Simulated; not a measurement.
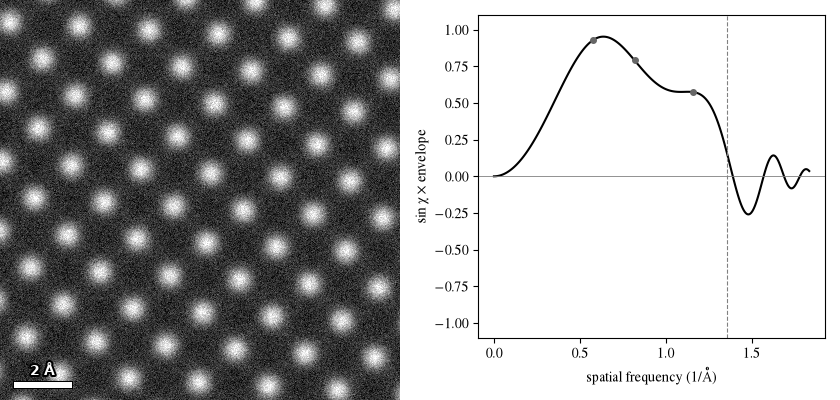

HRTEM-like image of Mn (Fd-3m, No. 227) along [001]. Simulated in the weak-phase-object approximation with neutral-atom potentials: 300 kV, Cs = −20 µm, defocus +75 Å (negative is underfocus), defocus spread 12 Å, aperture 1.36 1/Å. Shot noise was added. Structure: the geometry given to an electronic-structure calculation, possibly off equilibrium; the starting structure was generated, so it need not be a known form of this composition.

The plot gives the contrast transfer function, the aperture (dashed) and the crystal's spatial frequencies that carry visible contrast (dots).

Question: Do the atom columns appear dark or bright, and why?

Answer: Bright. With negative Cs and overfocus sin χ is positive over the pass band, so the strongest columns (Mn) come out brighter than the background.

Question: What point resolution do these settings give, and which lattice spacings pass?

Answer: About 0.7 Å (0.66 |Cs|^(1/4) λ^(3/4) with λ = 0.0197 Å). The spacings that carry visible contrast are {220} at 1.73 Å, {400} at 1.22 Å, {440} at 0.86 Å.

Run time: the calculation behind this (2 atoms in its input) took 57 s of wall time on 2 threads (processor not recorded). The program was a development build.
